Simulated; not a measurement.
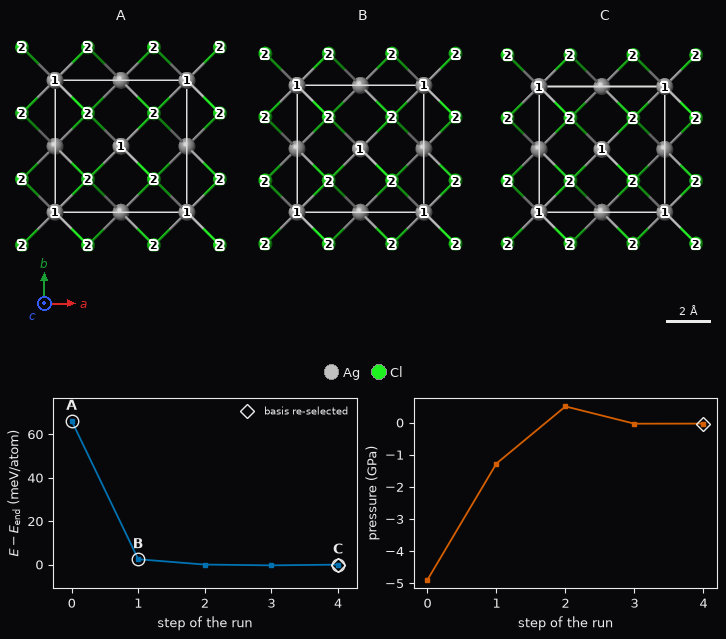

Frames of a relaxation of a crystal of AgCl (built on the zincblende type), marked on the history of the run. A ball-and-stick model of the conventional cell (4 times the calculation's cell), seen along the c axis. Lengths and directions refer to the drawn axes.

Computed with DFT, LDA, plane waves, PAW. Set-up: plane-wave cutoff 420 eV; k-point mesh 6 × 6 × 6; occupations fermi dirac; smearing width 0.02 eV; no spin polarisation; cell and atoms relaxed; force threshold 0.005 eV/Å.

Question: Describe the path.

Answer: No atom moves by more than 0.005 Å relative to the cell. Cell: a = b = c 6.059 → 5.775 Å (−4.7 %). Volume −13.4 %. Near-neighbour distances that change, for instance: Ag1–Cl2 2.624 → 2.501 Å. The space group stays F-43m (No. 216). The energy falls by 66.2 meV per atom in 3 accepted moves (4 points after the start). All forces vanish by symmetry, so only the cell relaxes. Pressure: −4.89 GPa at the start and −0.03 GPa at the end. At 1 point the geometry stayed and the basis and grid were re-selected for the new cell (energy shift of 0.3 meV per atom at most each time). Energy changes below include the shifts from bases selected anew. From step 0 to 1: volume −11.0 %, energy −63.7 meV per atom. From step 1 to 4: volume −2.7 %, energy −2.5 meV per atom.

```json
{"step": "0", "E − E(0), meV/atom": "0.00", "pressure, GPa": "-4.89", "volume, Å³/atom": "27.801", "note": ""}
{"step": "1", "E − E(0), meV/atom": "-63.72", "pressure, GPa": "-1.27", "volume, Å³/atom": "24.735", "note": ""}
{"step": "2", "E − E(0), meV/atom": "-66.17", "pressure, GPa": "0.51", "volume, Å³/atom": "23.816", "note": ""}
{"step": "3", "E − E(0), meV/atom": "-66.53", "pressure, GPa": "-0.03", "volume, Å³/atom": "24.072", "note": ""}
{"step": "4", "E − E(0), meV/atom": "-66.20", "pressure, GPa": "-0.03", "volume, Å³/atom": "24.072", "note": "same geometry, new basis"}
```

Cost: the LDA relaxation behind this (2 atoms in its input) took 4 s (wall time) on 2 threads of Arm Neoverse V1, with a peak memory of 0.31 GiB. Command: `dft run input.yaml --threads 2 --pin off --max-ram 2211MiB --backend cpu --events-out ev --progress --plain --runs-dir out`. The host was shared with other jobs. The program was a development build.
